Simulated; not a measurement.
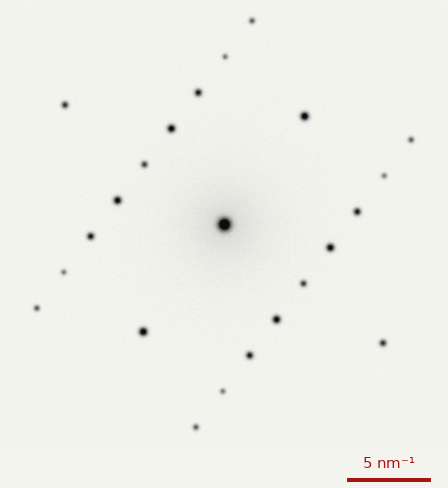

The pattern is a kinematic simulation for 100 kV electrons (no multiple scattering; isotropic B = 0.3 Å²).

It belongs to Ru, space group P6/mmm (No. 191), a = 4.270 Å, c = 2.683 Å (hexagonal axes). Structure: the end point of a relaxation with DFT, PBE, plane waves (420 eV) with PAW, scalar-relativistic; the starting structure was generated, so it need not be a known form of this composition.

Q: Determine the zone axis from the geometry of the pattern.

A: The spots form a rectangular net whose two shortest vectors correspond to d = 3.70 Å and 1.67 Å, 90.0° apart. They index as 0 -1 0 (itself too weak to see) and -2 1 1, so the zone axis is ±[102] (or an equivalent direction of <102>).

Q: Which reflections of this zone are missing, and why?

A: Reflections such as 0 1 0, 0 2 0, 0 4 0 are allowed by the space group alone, but for these atoms absent or too weak to see.

Q: List the strongest reflections.

A: Strongest reflections with d > 0.80 Å, one of each family (|F|² from tabulated Gaussian fits of the electron scattering factors, times a small damping for the curvature of the Ewald sphere):

```tsv
hkl	d (Å)	I (strongest = 100)
0 3 0	1.233	100
2 0 -1	1.522	75
2 1 -1	1.240	45
4 -2 -2	0.835	29
2 -1 -1	1.671	23
2 3 -1	0.809	12
```

Cost: the PBE relaxation behind this (3 atoms in its input) took 40 s on one thread of Intel Xeon Platinum 8259CL (Skylake/Cascade Lake). Launch command: `dft run input.yaml --threads 1 --pin off --max-ram 3584MiB --backend cpu --events-out ev --progress --plain --runs-dir out`. The host was shared with other jobs. The program was a development build.
